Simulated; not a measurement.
Molecular dynamics, with input and output: AlIn2N3 (part 1 of 3)

The run: molecular dynamics of AlIn2N3 (disordered cell, 18 atoms in the cell). Method and program: DFT PBE, scalar-relativistic, plane waves, PAW, no spin polarisation.

It belongs to a series of runs on one base structure; here: Langevin dynamics at 3800 K from the last frame before. Figures and captions count atoms from 1; the log counts them from 0 in places.

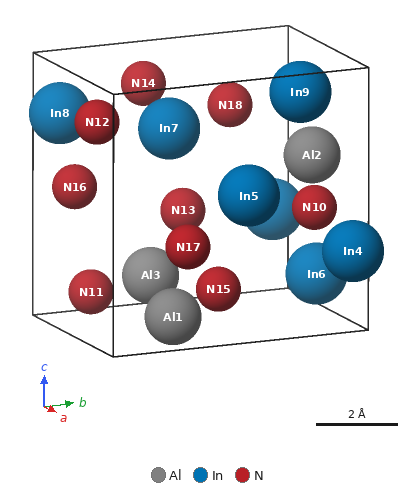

Fig. 1: The input geometry (spheres-only view of the cell of the calculation, seen slightly off an axis; atoms are numbered from 1 in the order of the input). An atom can appear more than once, as a periodic image.

### Summary

```json
{"quantity": "outcome", "value": "finished"}
{"quantity": "mean temperature over the second half", "value": "3892 K"}
{"quantity": "trajectory", "value": "173 steps, 346 fs"}
{"quantity": "ensemble", "value": "nvt_langevin"}
{"quantity": "temperature in the input", "value": "3800.0 K"}
{"quantity": "time step", "value": "2.0 fs"}
{"quantity": "electrons treated", "value": "132"}
{"quantity": "potential energy (free energy of the electrons) (last step)", "value": "−38642.8967 eV"}
{"quantity": "Fermi energy (last step)", "value": "8.475 eV"}
{"quantity": "pressure (without the kinetic term) (last step)", "value": "9.33 GPa"}
{"quantity": "largest force (length of the vector) (last step)", "value": "5.006 eV/Å"}
{"quantity": "hardware", "value": "2 threads of Intel Xeon @ 2.50GHz (Skylake/Cascade Lake), 189 GiB of memory available, shared host"}
{"quantity": "wall time", "value": "9.6 min (CPU time 17 min)"}
{"quantity": "peak memory", "value": "0.5 GiB"}
```

### Notes

The k-point mesh is coarse (a preliminary or cheap run), so energies and forces are approximate. The program warns: the SCF threshold is loose for the printed forces; the SCF threshold is looser than advised for the printed stress. So short a trajectory is not equilibrated. The logged temperature at the start can lie below the typed one, since it is counted over all degrees of freedom.

### The input
```yaml
crystal:
  lattice:
    - [6.545754, 0.023394, 0.017132]
    - [0.023394, 6.694555, 0.168986]
    - [0.017132, 0.168986, 6.659963]
  atoms:
    - { symbol: Al, position: [0.5144251474, 0.387710685, 0.0363900959] }
    - { symbol: Al, position: [0.5077012415, 0.9337509276, 0.595660107] }
    - { symbol: Al, position: [0.1049203581, 0.4285541992, 0.1235851161] }
    - { symbol: In, position: [0.0316977314, 0.9294326858, 0.313309047] }
    - { symbol: In, position: [0.9401090811, 0.5500499309, 0.5491983492] }
    - { symbol: In, position: [0.4692692083, 0.9639083643, 0.1342475704] }
    - { symbol: In, position: [0.3348354596, 0.4279807391, 0.7203067786] }
    - { symbol: In, position: [0.0679734677, 0.0840201015, 0.7712278965] }
    - { symbol: In, position: [0.8770844873, 0.771011831, 0.9112708074] }
    - { symbol: "N", position: [0.7357383584, 0.8712611858, 0.4383982] }
    - { symbol: "N", position: [0.1824111843, 0.1705700728, 0.1001515098] }
    - { symbol: "N", position: [0.5428484971, 0.0794813228, 0.813528377] }
    - { symbol: "N", position: [0.238684173, 0.5125164073, 0.3846749819] }
    - { symbol: "N", position: [0.0449490439, 0.4180685025, 0.8467260906] }
    - { symbol: "N", position: [0.7469714749, 0.4919797583, 0.1676820264] }
    - { symbol: "N", position: [0.2708797687, 0.0779191839, 0.5240061458] }
    - { symbol: "N", position: [0.8613958577, 0.3361470014, 0.3628698077] }
    - { symbol: "N", position: [0.2233902506, 0.7011881619, 0.7649795606] }
  symmetry: { detect: false }
basis:
  ecutwfc: 420
  xc_grid: 1
kpoints:
  mp_grid: { grid: [1, 1, 1], shift: [0.25, 0.25, 0.25] }
hamiltonian:
  xc: pbe
scf:
  occupations: { method: fermi_dirac, width: 0.3275 }
  lower_state_search: "off"
  convergence: { dr2_threshold: 1.0e-05 }
output:
  forces: true
  stress: true
md:
  timestep: 2.0
  n_steps: 173
  ensemble: nvt_langevin
  friction: 0.005
  temperature: 3800.0
  initial_velocities: maxwell_boltzmann
  seed: 99557
```

Launched with:
```bash
dft run input.yaml --threads 2 --pin off --max-ram 5120MiB --backend cpu --events-out ev --progress --plain --runs-dir out
```

### The program's output
```
Warning: scf.convergence.dr2_threshold = 1e-5 eV is looser than this run's default, which is 1e-7 eV or tighter. The error in the forces grows as the threshold's square root, so leave the key out unless less accurate forces are enough
Warning: output.stress: scf.convergence.dr2_threshold = 1e-5 eV is looser than the 1.8e-9 eV advised for a printed stress (1e-10 eV for each atom of the cell: 18). What an SCF threshold leaves in a stress goes as its square root, and in the free energy as the threshold itself, and one threshold admits the most on a small cell: of the crystals measured, under no hybrid functional and no lock of the moments, on runs that ended without the residual-converged pass, on stresses that held no estimate of that error, the worst erred by over 100 MPa in a component at 1e-7 eV an atom and by under 5 at 1e-10. Set scf.convergence.dr2_threshold to 1.8e-9 eV or tighter. The threshold is an SCF's pass mark: one that does not reach it within its budget of iterations ends unconverged, or closes short of it on a stop that the run arms, and scf.convergence.dr2_threshold's page says what that costs each kind of run
band count auto-derived: 92 (N_el = 132.0; filled up to band 66; 84 by the electrons, moments and atoms)
Engine: dft, x86_64-unknown-linux-gnu
Pseudopotentials: kind: paw
Pseudopotential: Al, paw, valence charge 3, recommended cutoff 420 eV (normal), Al.paw
Pseudopotential: In, paw, valence charge 13, recommended cutoff 420 eV (normal), In.paw
Pseudopotential: N, paw, valence charge 5, recommended cutoff 420 eV (normal), N.paw
Functional definition: PBE
  parameter kappa = 0.804
  parameter beta = 0.06672455060314922
  exchange = pbe_x(kappa = kappa, mu = beta*pi^2/3)
  correlation = pbe_c(beta = beta)
Crystal: 18 atoms, lattice volume = 291.653 Å³
Basis set: ecut = 420 eV, 5711 PW (Γ)
Bands: 92, of which v1, the nominal top of the filled ones, is band 66 counted from 1 (65 counted from 0)
Symmetry: 1 space group operations
k-points: 1
Non-local potential: Al, projectors of the file, l = 0: 2, l = 1: 2, l = 2: 1
Non-local potential: In, projectors of the file, l = 0: 2, l = 1: 2, l = 2: 2, l = 3: 2
Non-local potential: N, projectors of the file, l = 0: 2, l = 1: 2, l = 2: 1
PAW form: soft (Blöchl's): semilocal exchange-correlation on the pseudo side does not see the compensation charge
PAW one-centre angular grid: Al, 110 points (default); XC on 64 Gauss nodes
PAW one-centre angular grid: In, 590 points (default); XC on 64 Gauss nodes
PAW one-centre angular grid: N, 110 points (default); XC on 64 Gauss nodes
Initial density: superposition of atomic densities (neutral atoms: chi_scale 0, normalization atom), corrected by the library's trained network
Initial wavefunctions: pseudopotential atomic-orbital guess
Functional: x = pbe(κ = 0.804, μ = 0.2195149727645171), c = pbe(β = 0.06672455060314922)
SCF iter   1: F=—  HF=-38639.108514 eV  |F-HF|=—  |Δ(HF+E_count)|=         —  Δρ=1.03e-2  dr2=3.89e-1  ethr=1.77e-3  ⟨swp⟩=6.0  Hψ=404  notcnv=0
preconditioner: auto → LDOS  [metal: Δε(μ)=0.227 eV  Ē_g=14.000 eV  σ=0.328 eV  W_gap=0.17  n_scr=80 (ndim 8)  ℏωp=25.0 eV  f_vac=0.020  D(μ)=8.62/eV (n_scr^D=66)  β→1.0]
SCF iter   2: F=—  HF=-38639.071694 eV  |F-HF|=—  |Δ(HF+E_count)|=   3.68e-2  Δρ=3.14e-3  dr2=4.20e-2  ethr=2.95e-4  ⟨swp⟩=1.0  Hψ=106  notcnv=0
SCF iter   3: F=—  HF=-38639.069309 eV  |F-HF|=—  |Δ(HF+E_count)|=   2.38e-3  Δρ=1.51e-3  dr2=8.92e-3  ethr=3.18e-5  ⟨swp⟩=2.0  Hψ=159  notcnv=0
SCF iter   4: F=—  HF=-38639.066907 eV  |F-HF|=—  |Δ(HF+E_count)|=   2.40e-3  Δρ=4.26e-4  dr2=9.67e-4  ethr=6.75e-6  ⟨swp⟩=2.0  Hψ=159  notcnv=0
SCF iter   5: F=—  HF=-38639.066781 eV  |F-HF|=—  |Δ(HF+E_count)|=   1.26e-4  Δρ=1.45e-4  dr2=9.57e-5  ethr=7.33e-7  ⟨swp⟩=2.0  Hψ=120  notcnv=0
SCF iter   6: F=-38639.066773 eV  HF=-38639.066779 eV  |F-HF|=6.26e-6  |Δ(HF+E_count)|=   2.04e-6  Δρ=4.32e-5  dr2=8.10e-6  ethr=7.58e-9  ⟨swp⟩=2.0  Hψ=317  notcnv=0
SCF 1 converged in 6 iterations: F = -38639.066773 eV  dr2 = 8.10e-6
  greatest PAW one-centre occupation: 0.985 electrons in one spin orbital (limit 2), on the In atom at site 7 (counted from 0), in its partial waves of l = 2
md step     0: t =     0.00 fs  T =  3588.9 K  F+E_penalty+E_count = -38639.06677266 eV  E_kin = 8.350196 eV  P_inst = 4.7136 GPa  (6 SCF iters)
Initial density: handed on by an earlier stage of this run
Initial wavefunctions: those handed on with the density
iter 1 solved again at ethr=8.10e-5 eV; its pass at ethr=3.10e-3 eV (dr2=1.07e-1 eV) is discarded
SCF iter   1: F=—  HF=-38638.938183 eV  |F-HF|=—  |Δ(HF+E_count)|=         —  Δρ=6.26e-3  dr2=1.06e-1  ethr=8.10e-5  ⟨swp⟩=2.0  Hψ=426  notcnv=0
preconditioner: auto → LDOS  [metal: Δε(μ)=0.294 eV  Ē_g=13.991 eV  σ=0.328 eV  W_gap=0.22  n_scr=80 (ndim 8)  ℏωp=25.0 eV  f_vac=0.022  D(μ)=8.43/eV (n_scr^D=64)  β→1.0]
SCF iter   2: F=—  HF=-38638.929162 eV  |F-HF|=—  |Δ(HF+E_count)|=   9.02e-3  Δρ=2.37e-3  dr2=1.87e-2  ethr=8.06e-5  ⟨swp⟩=2.0  Hψ=152  notcnv=0
SCF iter   3: F=—  HF=-38638.925022 eV  |F-HF|=—  |Δ(HF+E_count)|=   4.14e-3  Δρ=9.26e-4  dr2=4.13e-3  ethr=1.42e-5  ⟨swp⟩=2.0  Hψ=158  notcnv=0
SCF iter   4: F=—  HF=-38638.923955 eV  |F-HF|=—  |Δ(HF+E_count)|=   1.07e-3  Δρ=2.79e-4  dr2=3.35e-4  ethr=3.13e-6  ⟨swp⟩=2.0  Hψ=133  notcnv=0
SCF iter   5: F=—  HF=-38638.923918 eV  |F-HF|=—  |Δ(HF+E_count)|=   3.67e-5  Δρ=8.15e-5  dr2=3.49e-5  ethr=2.54e-7  ⟨swp⟩=2.0  Hψ=162  notcnv=0
SCF iter   6: F=-38638.923914 eV  HF=-38638.923915 eV  |F-HF|=1.29e-6  |Δ(HF+E_count)|=   2.77e-6  Δρ=2.35e-5  dr2=1.80e-6  ethr=7.58e-9  ⟨swp⟩=4.0  Hψ=261  notcnv=0
SCF 2 converged in 6 iterations: F = -38638.923914 eV  dr2 = 1.80e-6
[... from here on the iterations of each SCF are left out, up to the last one ...]
md step     1: t =     2.00 fs  T =  3654.2 K  F+E_penalty+E_count = -38638.92391404 eV  E_kin = 8.502255 eV  P_inst = 5.0487 GPa  (6 SCF iters)
[... from here on the SCF iterations and repeated set-up lines of each step are left out, up to the last step ...]
SCF 3 converged in 6 iterations: F = -38638.852607 eV  dr2 = 1.57e-6
md step     2: t =     4.00 fs  T =  3524.1 K  F+E_penalty+E_count = -38638.85260678 eV  E_kin = 8.199436 eV  P_inst = 5.1702 GPa  (6 SCF iters)
SCF 4 converged in 6 iterations: F = -38638.810946 eV  dr2 = 1.76e-6
md step     3: t =     6.00 fs  T =  3435.0 K  F+E_penalty+E_count = -38638.81094648 eV  E_kin = 7.992164 eV  P_inst = 5.2897 GPa  (6 SCF iters)
SCF 5 converged in 6 iterations: F = -38638.765241 eV  dr2 = 1.86e-6
md step     4: t =     8.00 fs  T =  3297.7 K  F+E_penalty+E_count = -38638.76524055 eV  E_kin = 7.672729 eV  P_inst = 5.3635 GPa  (6 SCF iters)
SCF 6 converged in 5 iterations: F = -38638.709590 eV  dr2 = 7.84e-7
md step     5: t =    10.00 fs  T =  3369.5 K  F+E_penalty+E_count = -38638.70959023 eV  E_kin = 7.839741 eV  P_inst = 5.6581 GPa  (5 SCF iters)
SCF 7 converged in 4 iterations: F = -38638.644211 eV  dr2 = 3.12e-6
md step     6: t =    12.00 fs  T =  3304.6 K  F+E_penalty+E_count = -38638.64421077 eV  E_kin = 7.688670 eV  P_inst = 5.7778 GPa  (4 SCF iters)
SCF 8 converged in 4 iterations: F = -38638.687863 eV  dr2 = 2.99e-6
md step     7: t =    14.00 fs  T =  3210.1 K  F+E_penalty+E_count = -38638.68786272 eV  E_kin = 7.468771 eV  P_inst = 5.6728 GPa  (4 SCF iters)
SCF 9 converged in 5 iterations: F = -38638.992409 eV  dr2 = 4.02e-7
md step     8: t =    16.00 fs  T =  3492.6 K  F+E_penalty+E_count = -38638.99240936 eV  E_kin = 8.126171 eV  P_inst = 5.5893 GPa  (5 SCF iters)
SCF 10 converged in 5 iterations: F = -38639.543393 eV  dr2 = 1.15e-6
md step     9: t =    18.00 fs  T =  3798.2 K  F+E_penalty+E_count = -38639.54339293 eV  E_kin = 8.837227 eV  P_inst = 5.2890 GPa  (5 SCF iters)
SCF 11 converged in 6 iterations: F = -38640.198144 eV  dr2 = 7.51e-6
md step    10: t =    20.00 fs  T =  4320.5 K  F+E_penalty+E_count = -38640.19814408 eV  E_kin = 10.052372 eV  P_inst = 5.2853 GPa  (6 SCF iters)
SCF 12 converged in 5 iterations: F = -38640.736953 eV  dr2 = 1.32e-6
md step    11: t =    22.00 fs  T =  4595.6 K  F+E_penalty+E_count = -38640.73695284 eV  E_kin = 10.692483 eV  P_inst = 5.5767 GPa  (5 SCF iters)
SCF 13 converged in 4 iterations: F = -38640.925729 eV  dr2 = 7.81e-6
md step    12: t =    24.00 fs  T =  4438.0 K  F+E_penalty+E_count = -38640.92572891 eV  E_kin = 10.325778 eV  P_inst = 6.2806 GPa  (4 SCF iters)
SCF 14 converged in 5 iterations: F = -38640.638113 eV  dr2 = 1.02e-6
md step    13: t =    26.00 fs  T =  4067.2 K  F+E_penalty+E_count = -38640.63811325 eV  E_kin = 9.463124 eV  P_inst = 7.4827 GPa  (5 SCF iters)
SCF 15 converged in 6 iterations: F = -38640.288026 eV  dr2 = 4.39e-6
md step    14: t =    28.00 fs  T =  3882.9 K  F+E_penalty+E_count = -38640.28802566 eV  E_kin = 9.034372 eV  P_inst = 8.2946 GPa  (6 SCF iters)
SCF 16 converged in 6 iterations: F = -38640.357053 eV  dr2 = 4.46e-6
md step    15: t =    30.00 fs  T =  3618.6 K  F+E_penalty+E_count = -38640.35705300 eV  E_kin = 8.419228 eV  P_inst = 7.6779 GPa  (6 SCF iters)
SCF 17 converged in 5 iterations: F = -38640.507520 eV  dr2 = 9.51e-6
md step    16: t =    32.00 fs  T =  3852.4 K  F+E_penalty+E_count = -38640.50752021 eV  E_kin = 8.963300 eV  P_inst = 6.8944 GPa  (5 SCF iters)
SCF 18 converged in 5 iterations: F = -38640.483534 eV  dr2 = 3.19e-6
md step    17: t =    34.00 fs  T =  3719.5 K  F+E_penalty+E_count = -38640.48353367 eV  E_kin = 8.653972 eV  P_inst = 5.8841 GPa  (5 SCF iters)
SCF 19 converged in 5 iterations: F = -38640.422444 eV  dr2 = 1.60e-6
md step    18: t =    36.00 fs  T =  3723.5 K  F+E_penalty+E_count = -38640.42244399 eV  E_kin = 8.663342 eV  P_inst = 5.1880 GPa  (5 SCF iters)
SCF 20 converged in 4 iterations: F = -38640.444634 eV  dr2 = 6.90e-6
md step    19: t =    38.00 fs  T =  3614.5 K  F+E_penalty+E_count = -38640.44463433 eV  E_kin = 8.409832 eV  P_inst = 4.4647 GPa  (4 SCF iters)
SCF 21 converged in 6 iterations: F = -38640.435446 eV  dr2 = 9.73e-6
md step    20: t =    40.00 fs  T =  3604.1 K  F+E_penalty+E_count = -38640.43544631 eV  E_kin = 8.385633 eV  P_inst = 4.0007 GPa  (6 SCF iters)
SCF 22 converged in 5 iterations: F = -38640.302626 eV  dr2 = 1.30e-6
md step    21: t =    42.00 fs  T =  3401.7 K  F+E_penalty+E_count = -38640.30262631 eV  E_kin = 7.914671 eV  P_inst = 3.6876 GPa  (5 SCF iters)
SCF 23 converged in 4 iterations: F = -38640.018558 eV  dr2 = 7.86e-6
md step    22: t =    44.00 fs  T =  3066.2 K  F+E_penalty+E_count = -38640.01855767 eV  E_kin = 7.133963 eV  P_inst = 3.6573 GPa  (4 SCF iters)
SCF 24 converged in 4 iterations: F = -38639.664504 eV  dr2 = 7.87e-6
md step    23: t =    46.00 fs  T =  3017.3 K  F+E_penalty+E_count = -38639.66450431 eV  E_kin = 7.020227 eV  P_inst = 4.0640 GPa  (4 SCF iters)
SCF 25 converged in 5 iterations: F = -38639.443058 eV  dr2 = 1.92e-6
md step    24: t =    48.00 fs  T =  3123.2 K  F+E_penalty+E_count = -38639.44305785 eV  E_kin = 7.266578 eV  P_inst = 4.4097 GPa  (5 SCF iters)
SCF 26 converged in 5 iterations: F = -38639.503552 eV  dr2 = 1.18e-6
md step    25: t =    50.00 fs  T =  3175.0 K  F+E_penalty+E_count = -38639.50355215 eV  E_kin = 7.387185 eV  P_inst = 4.2712 GPa  (5 SCF iters)
SCF 27 converged in 4 iterations: F = -38639.808214 eV  dr2 = 4.91e-6
md step    26: t =    52.00 fs  T =  3223.6 K  F+E_penalty+E_count = -38639.80821421 eV  E_kin = 7.500330 eV  P_inst = 3.6752 GPa  (4 SCF iters)
SCF 28 converged in 4 iterations: F = -38640.223292 eV  dr2 = 6.04e-6
md step    27: t =    54.00 fs  T =  3231.9 K  F+E_penalty+E_count = -38640.22329189 eV  E_kin = 7.519624 eV  P_inst = 2.7716 GPa  (4 SCF iters)
SCF 29 converged in 4 iterations: F = -38640.627082 eV  dr2 = 6.66e-6
md step    28: t =    56.00 fs  T =  3317.9 K  F+E_penalty+E_count = -38640.62708239 eV  E_kin = 7.719658 eV  P_inst = 1.9268 GPa  (4 SCF iters)
SCF 30 converged in 4 iterations: F = -38640.949753 eV  dr2 = 4.96e-6
md step    29: t =    58.00 fs  T =  3630.8 K  F+E_penalty+E_count = -38640.94975287 eV  E_kin = 8.447625 eV  P_inst = 1.4161 GPa  (4 SCF iters)
SCF 31 converged in 6 iterations: F = -38641.181126 eV  dr2 = 2.30e-6
md step    30: t =    60.00 fs  T =  4000.4 K  F+E_penalty+E_count = -38641.18112623 eV  E_kin = 9.307700 eV  P_inst = 1.1945 GPa  (6 SCF iters)
SCF 32 converged in 4 iterations: F = -38641.308980 eV  dr2 = 4.38e-6
md step    31: t =    62.00 fs  T =  4142.1 K  F+E_penalty+E_count = -38641.30898020 eV  E_kin = 9.637355 eV  P_inst = 1.1299 GPa  (4 SCF iters)
SCF 33 converged in 4 iterations: F = -38641.373257 eV  dr2 = 7.93e-6
md step    32: t =    64.00 fs  T =  4153.6 K  F+E_penalty+E_count = -38641.37325727 eV  E_kin = 9.664138 eV  P_inst = 1.2343 GPa  (4 SCF iters)
SCF 34 converged in 5 iterations: F = -38641.389484 eV  dr2 = 1.68e-6
md step    33: t =    66.00 fs  T =  3946.4 K  F+E_penalty+E_count = -38641.38948449 eV  E_kin = 9.181916 eV  P_inst = 1.4175 GPa  (5 SCF iters)
SCF 35 converged in 5 iterations: F = -38641.383335 eV  dr2 = 1.01e-6
md step    34: t =    68.00 fs  T =  3659.2 K  F+E_penalty+E_count = -38641.38333468 eV  E_kin = 8.513809 eV  P_inst = 1.7974 GPa  (5 SCF iters)
SCF 36 converged in 5 iterations: F = -38641.414065 eV  dr2 = 1.55e-6
md step    35: t =    70.00 fs  T =  3742.4 K  F+E_penalty+E_count = -38641.41406521 eV  E_kin = 8.707343 eV  P_inst = 2.6186 GPa  (5 SCF iters)
SCF 37 converged in 4 iterations: F = -38641.486834 eV  dr2 = 1.92e-6
md step    36: t =    72.00 fs  T =  3702.1 K  F+E_penalty+E_count = -38641.48683432 eV  E_kin = 8.613574 eV  P_inst = 3.3172 GPa  (4 SCF iters)
SCF 38 converged in 4 iterations: F = -38641.601894 eV  dr2 = 5.18e-6
md step    37: t =    74.00 fs  T =  3834.3 K  F+E_penalty+E_count = -38641.60189358 eV  E_kin = 8.921170 eV  P_inst = 4.1002 GPa  (4 SCF iters)
SCF 39 converged in 4 iterations: F = -38641.706543 eV  dr2 = 7.37e-6
md step    38: t =    76.00 fs  T =  4203.5 K  F+E_penalty+E_count = -38641.70654310 eV  E_kin = 9.780111 eV  P_inst = 5.1187 GPa  (4 SCF iters)
SCF 40 converged in 4 iterations: F = -38641.703835 eV  dr2 = 5.56e-6
md step    39: t =    78.00 fs  T =  4189.4 K  F+E_penalty+E_count = -38641.70383537 eV  E_kin = 9.747373 eV  P_inst = 5.9397 GPa  (4 SCF iters)
SCF 41 converged in 6 iterations: F = -38641.600647 eV  dr2 = 1.56e-6
md step    40: t =    80.00 fs  T =  4461.8 K  F+E_penalty+E_count = -38641.60064745 eV  E_kin = 10.381279 eV  P_inst = 7.0562 GPa  (6 SCF iters)
SCF 42 converged in 4 iterations: F = -38641.433856 eV  dr2 = 8.78e-6
md step    41: t =    82.00 fs  T =  4684.1 K  F+E_penalty+E_count = -38641.43385642 eV  E_kin = 10.898431 eV  P_inst = 8.1529 GPa  (4 SCF iters)
SCF 43 converged in 5 iterations: F = -38641.299047 eV  dr2 = 1.35e-6
md step    42: t =    84.00 fs  T =  4723.7 K  F+E_penalty+E_count = -38641.29904681 eV  E_kin = 10.990547 eV  P_inst = 9.0736 GPa  (5 SCF iters)
SCF 44 converged in 4 iterations: F = -38641.233206 eV  dr2 = 5.07e-6
md step    43: t =    86.00 fs  T =  4547.0 K  F+E_penalty+E_count = -38641.23320589 eV  E_kin = 10.579427 eV  P_inst = 9.7038 GPa  (4 SCF iters)
SCF 45 converged in 4 iterations: F = -38641.117613 eV  dr2 = 3.57e-6
md step    44: t =    88.00 fs  T =  4797.9 K  F+E_penalty+E_count = -38641.11761313 eV  E_kin = 11.163081 eV  P_inst = 10.6759 GPa  (4 SCF iters)
SCF 46 converged in 4 iterations: F = -38640.859181 eV  dr2 = 4.66e-6
md step    45: t =    90.00 fs  T =  4596.4 K  F+E_penalty+E_count = -38640.85918121 eV  E_kin = 10.694405 eV  P_inst = 11.3481 GPa  (4 SCF iters)
SCF 47 converged in 5 iterations: F = -38640.640394 eV  dr2 = 2.89e-6
md step    46: t =    92.00 fs  T =  4354.7 K  F+E_penalty+E_count = -38640.64039373 eV  E_kin = 10.132005 eV  P_inst = 11.6351 GPa  (5 SCF iters)
SCF 48 converged in 5 iterations: F = -38640.777764 eV  dr2 = 1.69e-6
md step    47: t =    94.00 fs  T =  4639.6 K  F+E_penalty+E_count = -38640.77776429 eV  E_kin = 10.794881 eV  P_inst = 11.5107 GPa  (5 SCF iters)
SCF 49 converged in 4 iterations: F = -38641.246124 eV  dr2 = 8.72e-6
md step    48: t =    96.00 fs  T =  4917.5 K  F+E_penalty+E_count = -38641.24612381 eV  E_kin = 11.441449 eV  P_inst = 10.5702 GPa  (4 SCF iters)
SCF 50 converged in 6 iterations: F = -38641.690253 eV  dr2 = 7.81e-6
md step    49: t =    98.00 fs  T =  5174.1 K  F+E_penalty+E_count = -38641.69025262 eV  E_kin = 12.038588 eV  P_inst = 9.4660 GPa  (6 SCF iters)
SCF 51 converged in 6 iterations: F = -38641.868784 eV  dr2 = 5.48e-6
md step    50: t =   100.00 fs  T =  5234.9 K  F+E_penalty+E_count = -38641.86878398 eV  E_kin = 12.179991 eV  P_inst = 8.7060 GPa  (6 SCF iters)
SCF 52 converged in 5 iterations: F = -38641.748143 eV  dr2 = 1.82e-6
```
